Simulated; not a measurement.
**Band-structure calculation of InGa$_{3}$As$_{4}$ (part 2 of 2)**

The same run, continued: InGa$_{3}$As$_{4}$ (8 atoms in the cell); DFT, HSE06, plane waves, PAW, no spin polarisation; cutoff 420 eV, 4×4×2 k-mesh, Fermi–Dirac smearing of 0.02 eV. The structure was built on a prototype by a generator; it need not be a known phase. The geometry comes from this level: r2SCAN.

Geometry of the input (Å; fractional positions):
```
4.0799  0.0000  0.0000
0.0000  4.0799  0.0000
0.0000  0.0000  11.5876
Ga 0.0000  0.0000  0.7594
As 0.0000  0.5000  0.8798
Ga 0.5000  0.5000  0.0000
As 0.5000  0.0000  0.1202
Ga 0.0000  0.0000  0.2406
As 0.0000  0.5000  0.3598
In 0.5000  0.5000  0.5000
As 0.5000  0.0000  0.6402
```

## Log, continued
```
SCF iter   1: F=—  HF=-36384.153817 eV  |F-HF|=—  |Δ(HF+E_count)|=         —  Δρ=6.21e-5  dr2=6.27e-6  ethr=1.23e-6  ⟨swp⟩=5.8  Hψ=1636  notcnv=0
preconditioner: auto → none  [insulator: Δε(μ)=0.970 eV  Ē_g=15.545 eV  σ=0.020 eV  W_gap=1.00  n_scr=56 (ndim 8)  ℏωp=22.7 eV  f_vac=0.089  D(μ)=0.00/eV (n_scr^D=0)]
SCF iter   2: F=—  HF=-36384.153828 eV  |F-HF|=—  |Δ(HF+E_count)|=   1.04e-5  Δρ=4.51e-5  dr2=3.31e-6  ethr=4.94e-9  ⟨swp⟩=4.7  Hψ=2777  notcnv=0
SCF iter   3: F=—  HF=-36384.153827 eV  |F-HF|=—  |Δ(HF+E_count)|=   9.91e-7  Δρ=1.64e-5  dr2=3.35e-7  ethr=2.65e-9  ⟨swp⟩=3.6  Hψ=1605  notcnv=0
SCF iter   4: F=—  HF=-36384.153827 eV  |F-HF|=—  |Δ(HF+E_count)|=   7.01e-7  Δρ=6.42e-6  dr2=9.27e-8  ethr=2.46e-10  ⟨swp⟩=5.0  Hψ=2181  notcnv=0  defer=2
SCF iter   5: F=—  HF=-36384.153827 eV  |F-HF|=—  |Δ(HF+E_count)|=   3.96e-8  Δρ=1.06e-6  dr2=1.08e-8  ethr=7.93e-11  ⟨swp⟩=4.0  Hψ=1881  notcnv=0
SCF iter   6: F=—  HF=-36384.153827 eV  |F-HF|=—  |Δ(HF+E_count)|=   1.70e-9  Δρ=4.59e-7  dr2=3.05e-9  ethr=6.17e-12  ⟨swp⟩=4.2  Hψ=1897  notcnv=0
SCF iter   7: F=—  HF=-36384.153827 eV  |F-HF|=—  |Δ(HF+E_count)|=   1.88e-8  Δρ=6.87e-7  dr2=1.70e-9  ethr=1.34e-12 (applied; sched 1.00e-12)  ⟨swp⟩=4.9  Hψ=2302  notcnv=0
SCF iter   8: F=—  HF=-36384.153827 eV  |F-HF|=—  |Δ(HF+E_count)|=  5.53e-10  Δρ=1.42e-7  dr2=2.24e-10  ethr=1.00e-12  ⟨swp⟩=3.6  Hψ=1616  notcnv=0
SCF iter   9: F=-36384.153827 eV  HF=-36384.153827 eV  |F-HF|=5.82e-11  |Δ(HF+E_count)|=  9.75e-10  Δρ=1.67e-7  dr2=8.98e-11  ethr=1.00e-12  ⟨swp⟩=4.6  Hψ=1580  notcnv=0
SCF 3 converged in 9 iterations: F = -36384.153827 eV  dr2 = 8.98e-11
  Residual-converged pass: ⟨swp⟩=3.0  Hψ=2047  notcnv=0  max |occ|·‖R‖ = 2.4e-7 eV (tolerance 2.7e-7 eV)  dr2=8.94e-11  dr2_onsite=6.00e-12  max |Δocc| = 7.1e-19
hybrid outer 2: dexx = +6.380e-6 eV, tail = 1.49e-7 eV, Δε = 3.02e-3 eV (about 1.04e-4 eV left of the loop's levels), ΔF = 3.20e-3 eV/Å (tail 1.12e-3)
Exchange kernel: α = 0.2500, screened, ω = 0.2079 Å⁻¹, Wigner–Seitz truncation, v(0) = 1039.8668 eV·Å³, q-mesh 4×4×2, nearest image of the exchange supercell L = 16.32 Å, pair-density grid 20×20×54, without the augmentation charges, whose exchange is taken in its separable form by FFT convolution over the k-point mesh (sized by the pseudopotential files, 30×30×80 at the most), smooth part of the exact exchange by density-matrix convolution
Frozen-core exchange: fock
SCF iter   1: F=—  HF=-36384.153827 eV  |F-HF|=—  |Δ(HF+E_count)|=         —  Δρ=2.53e-6  dr2=8.30e-9  ethr=6.66e-10  ⟨swp⟩=8.7  Hψ=1784  notcnv=0
preconditioner: auto → none  [insulator: Δε(μ)=0.971 eV  Ē_g=15.544 eV  σ=0.020 eV  W_gap=1.00  n_scr=56 (ndim 8)  ℏωp=22.7 eV  f_vac=0.089  D(μ)=0.00/eV (n_scr^D=0)]
SCF iter   2: F=—  HF=-36384.153827 eV  |F-HF|=—  |Δ(HF+E_count)|=   1.44e-9  Δρ=6.05e-7  dr2=1.27e-9  ethr=6.52e-12  ⟨swp⟩=4.0  Hψ=2544  notcnv=0
SCF iter   3: F=-36384.153827 eV  HF=-36384.153827 eV  |F-HF|=3.78e-10  |Δ(HF+E_count)|=   4.23e-9  Δρ=5.66e-7  dr2=5.96e-10  ethr=1.10e-12 (applied; sched 1.00e-12)  ⟨swp⟩=4.2  Hψ=1855  notcnv=0
SCF 4 converged in 3 iterations: F = -36384.153827 eV  dr2 = 5.96e-10
  Residual-converged pass: ⟨swp⟩=3.0  Hψ=1932  notcnv=0  max |occ|·‖R‖ = 2.4e-7 eV (tolerance 2.7e-7 eV)  dr2=6.01e-10  dr2_onsite=6.16e-11  max |Δocc| = 2.6e-20
```

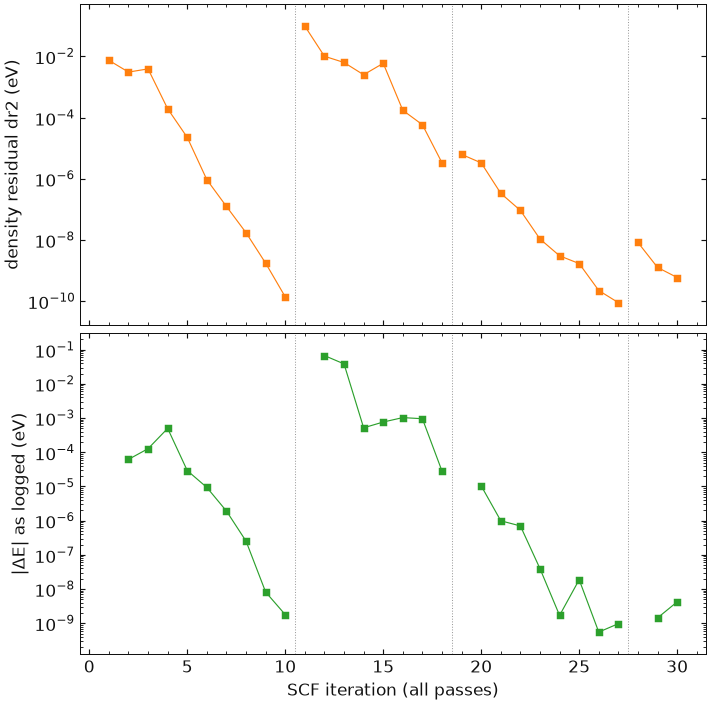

*Convergence of the self-consistent field: density residual dr2 and size of the energy change against the SCF iteration. The run starts with a semilocal functional; after that each stretch between dotted lines is one SCF of the hybrid functional between two exact rebuilds of the exchange operator by the outer loop. Early passes are stopped at a loose threshold.*

The passes take 10, 8, 9 and 3 iterations.

```
hybrid outer 3: dexx = +4.660e-9 eV, tail = 1.38e-9 eV, Δε = 8.47e-5 eV (about 1.22e-5 eV left of the loop's levels), ΔF = 5.92e-5 eV/Å (tail 6.55e-5)
NSCF: frozen V_eff on 6 k-points
hybrid SCF converged: 3 outer / 20 inner (+10 warm-up), last move |dexx| = 4.66e-9 eV, tail = 1.38e-9 eV
Stability not checked: this state was not tested for a lower state beside it, because the functional holds exact exchange (a hybrid, or Hartree-Fock), whose exchange loop this test does not read (fock_operator; see scf.lower_state_search)
Free energy (F): -36384.153827 eV
Frozen-core exchange: fock
Harris-Foulkes:  -36384.153827 eV  (|F-HF|=3.78e-10)
Internal energy: -36384.153827 eV  (E = F + TS)
E sigma→0 (E₀):  -36384.153827 eV
Fermi energy:    8.084377 eV
--- Per-component energies (eV) ---
  E_band       = -1554.538228
  E_kinetic    = 998.443690
  E_local      = -15242.823320  (includes V_loc(G=0)·N_el)
  E_nonlocal   = -1037.223272
  E_hartree    = 7623.888723
  E_xc         = -592.110663
  E_vxc        = -471.868931  (∫ρ·V_xc dr)
  E_exx        = -421.564464  (= α·E_x^exact, valence–valence)
  E_paw        = -17201.724148  (= ΣΔE_a)
  E_vpaw       = -205.712502  (= ΣTr[D̂ρ^β])
  E_aug_tail   = -0.000354  (compensation charges beyond the density's cutoff)
  E_ewald      = -10508.847011
  E_core_change = -2.193008  (= ΣΔE_core)
  E_smearing   = -0.000000  (= −TS)
  E_closure    = 0.000001  (closes the sum)
  Σ components = -36384.153827   (vs F -36384.153827, Δ=7.28e-12)
--- Forces (eV/Å), atoms counted from 1 ---
  atom   1  Ga     0.00000000     0.00000000    -0.00308574
  atom   2  As     0.00000000     0.00000000    -0.00402096
  atom   3  Ga    -0.00000000     0.00000000     0.00000000
  atom   4  As    -0.00000000     0.00000000     0.00402096
  atom   5  Ga    -0.00000000     0.00000000     0.00308574
  atom   6  As    -0.00000000     0.00000000     0.04871810
  atom   7  In     0.00000000     0.00000000     0.00000000
  atom   8  As     0.00000000     0.00000000    -0.04871810
  max |Σ_I F_I| component: 1.39e-17 eV/Å
--- Stress (GPa, compression-positive) ---
        0.721772       0.000000       0.000000
        0.000000       0.721772       0.000000
       -0.000000       0.000000      -0.039893
  P = ⅓ Tr σ = 0.4679 GPa (4.679 kbar)
--- Band table (eV; the first three rows and the last of 12) ---
  k-point 0: bands = ["-30.9872", "-30.9872", "-30.9864", "-30.9864", "-30.9839", "-30.9836", "-30.9790", "-30.9788", "-30.9725", "-30.9720", "-30.8932", "-30.8932", "-30.8869", "-30.8869", "-30.8856", "-30.8856", "-30.8739", "-30.8736", "-30.8660", "-30.8659", "-9.9460", "-9.9291", "-9.8870", "-9.8870", "-9.8864", "-9.8786", "-9.8786", "-9.8493", "-9.8493", "-9.8400", "-9.8370", "-9.8127", "-9.8089", "-9.8082", "-9.7849", "-8.7102", "-8.5562", "-8.5562", "-8.4761", "-8.4643", "-6.0960", "-5.2074", "-4.9712", "-3.5017", "0.4935", "3.3291", "3.3612", "4.7011", "4.7011", "5.6406", "5.6406", "6.0401", "6.0401", "7.5097", "7.5917", "7.5917", "8.5631", "9.5997", "9.7902", "10.3275", "10.4388", "11.3524"]
  k-point 1: bands = ["-30.9872", "-30.9872", "-30.9864", "-30.9864", "-30.9839", "-30.9836", "-30.9790", "-30.9788", "-30.9725", "-30.9720", "-30.8932", "-30.8932", "-30.8869", "-30.8869", "-30.8856", "-30.8856", "-30.8739", "-30.8736", "-30.8660", "-30.8659", "-9.9460", "-9.9292", "-9.8869", "-9.8869", "-9.8864", "-9.8787", "-9.8787", "-9.8493", "-9.8493", "-9.8398", "-9.8372", "-9.8126", "-9.8089", "-9.8082", "-9.7849", "-8.7103", "-8.5562", "-8.5562", "-8.4760", "-8.4643", "-5.9565", "-5.6889", "-4.1613", "-4.0502", "1.3808", "1.4610", "4.8320", "4.8320", "5.1928", "5.1928", "5.5548", "5.6071", "6.7641", "6.7641", "7.1079", "7.1079", "9.6168", "9.6478", "10.1399", "10.3699", "10.6927", "10.8440"]
  k-point 2: bands = ["-30.9872", "-30.9871", "-30.9866", "-30.9865", "-30.9835", "-30.9832", "-30.9788", "-30.9787", "-30.9725", "-30.9722", "-30.8933", "-30.8932", "-30.8869", "-30.8866", "-30.8856", "-30.8856", "-30.8736", "-30.8733", "-30.8661", "-30.8660", "-9.9385", "-9.9264", "-9.9044", "-9.8934", "-9.8837", "-9.8784", "-9.8695", "-9.8549", "-9.8535", "-9.8340", "-9.8322", "-9.8119", "-9.8098", "-9.8092", "-9.7877", "-8.6882", "-8.5969", "-8.5541", "-8.4747", "-8.4661", "-5.6106", "-4.8253", "-4.6135", "-3.5408", "0.6779", "1.8617", "2.0611", "3.5933", "4.4098", "5.1338", "5.7499", "5.8301", "5.8921", "6.2705", "6.2733", "7.3292", "10.0606", "10.2741", "10.4185", "10.8043", "12.1731", "12.4848"]
  k-point 11: bands = ["-30.9877", "-30.9875", "-30.9866", "-30.9864", "-30.9822", "-30.9822", "-30.9784", "-30.9784", "-30.9726", "-30.9726", "-30.8936", "-30.8933", "-30.8862", "-30.8862", "-30.8859", "-30.8855", "-30.8726", "-30.8726", "-30.8662", "-30.8662", "-9.9533", "-9.9533", "-9.9203", "-9.9203", "-9.8531", "-9.8521", "-9.8497", "-9.8497", "-9.8326", "-9.8275", "-9.8271", "-9.8252", "-9.8197", "-9.8001", "-9.7981", "-8.6649", "-8.6649", "-8.5128", "-8.5068", "-8.4437", "-3.6028", "-3.6028", "-3.3530", "-3.3530", "0.2733", "0.3105", "0.3454", "1.4688", "4.1924", "4.3053", "4.3726", "4.3726", "4.4388", "4.4498", "4.5119", "4.5119", "10.6642", "10.6642", "10.7992", "10.7992", "10.9080", "10.9990"]
```

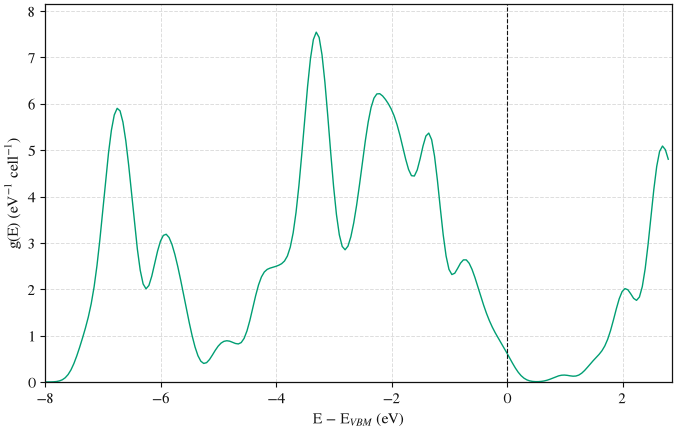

*Density of states (the curve is built from the levels of the k mesh with Gaussians 0.4 eV wide, which also blur the band edges), with energies from the valence-band top.*

There is a gap of 0.97 eV on the k-point mesh. The curves stop near 2.3 eV above the Fermi level, where the computed bands end. Small ripples come from the finite k-point mesh.

## Key numbers

```csv
quantity,value
outcome,converged
space group (tolerance 0.01 Å),P-4m2 (115)
electrons treated,112
free energy,−36384.1538 eV
Fermi energy,8.084 eV
gap on the k-point mesh,0.97 eV
pressure,0.47 GPa
largest force (length of the vector),0.049 eV/Å
wall time,90 s (CPU time 5.4 min)
peak memory,3.4 GiB
```

Warnings of the run: the exchange loop's threshold is looser than advised for the stress; the SCF threshold is looser than advised for the printed stress.

Hardware used: 4 threads of Intel Xeon 6975P-C (Granite Rapids). The host was shared with other jobs. The program was a development build.
